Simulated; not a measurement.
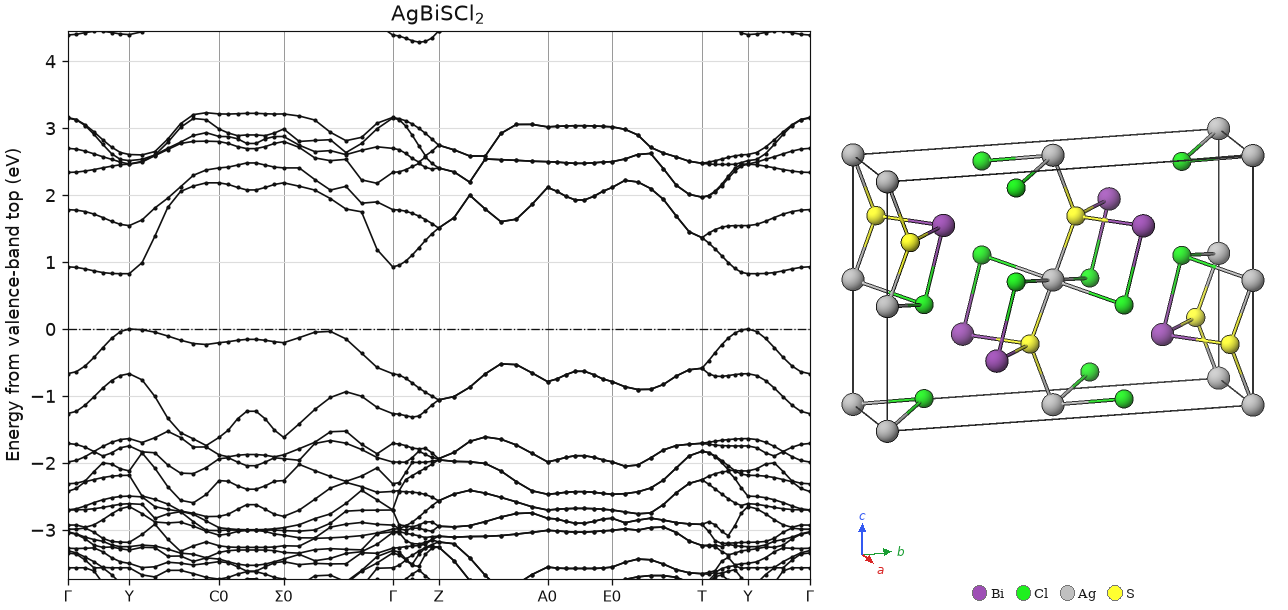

What does this figure show?

Band structure of AgBiSCl2, space group Cmcm (No. 63), 10 atoms in the cell, a structure borrowed from another compound, beside the structure. Computed with an electronic-structure code: DFT with r2SCAN, PAW plane waves, no spin polarisation, 7×7×3 k mesh, 500 eV cutoff, Methfessel-Paxton smearing of 0.27 eV. Energies are counted from the top of the valence band. The path runs straight from each named point to the next.

The material is gapped. The gap along this path is 0.83 eV and direct: both edges lie at Y. The top valence level at Y is a single band, not degenerate (spin aside). The top valence band spans 1.1 eV and the lowest conduction band 1.4 eV. The direct gaps are 2.39 eV at C0, 2.90 eV at E0 and 0.83 eV at Y.

The structure was built from a prototype or by substitution, so it need not be a known phase. The atoms aren't at rest in this cell (largest force 1.2 eV/Å), so the relaxed material can differ. Spin-orbit coupling is left out, which matters for Bi.

Timing: the run behind this (10 atoms in its input) took 1.8 min (wall time) on one thread of Intel Xeon 6975P-C (Granite Rapids). The host was shared, so the time is rough. The program was a development build.
